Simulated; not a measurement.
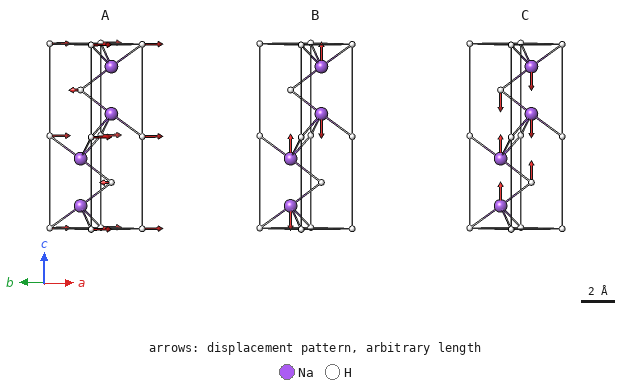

Modes of a crystal of NaH (a generated structure), space group P6₃/mmc (No. 194), at the zone centre (one member of each degenerate set). The red arrows are the displacements of the atoms (eigenvector over the root of the mass), of arbitrary overall length and sign. A ball-and-stick model of the cell of the calculation, seen from a free direction.

The calculation used an electronic-structure code, DFT PBE, scalar-relativistic, plane waves, PAW.

Frequencies are those without the non-analytic (LO–TO) term.

Give the symmetry species and the selection rules of each.

A is E₁u, infrared-active by symmetry (553 cm⁻¹). B is A₁g, Raman-active by symmetry (252 cm⁻¹). C is B₁g, silent by symmetry (neither infrared- nor Raman-active) (169 cm⁻¹). The crystal has a centre of inversion, so no mode is both.

Run time: the PBE phonon run behind this needed 13 min (wall time) on one thread of Arm Neoverse V1, with a peak memory of 1.2 GiB. The host was shared, so the time is rough. The program was a development build.
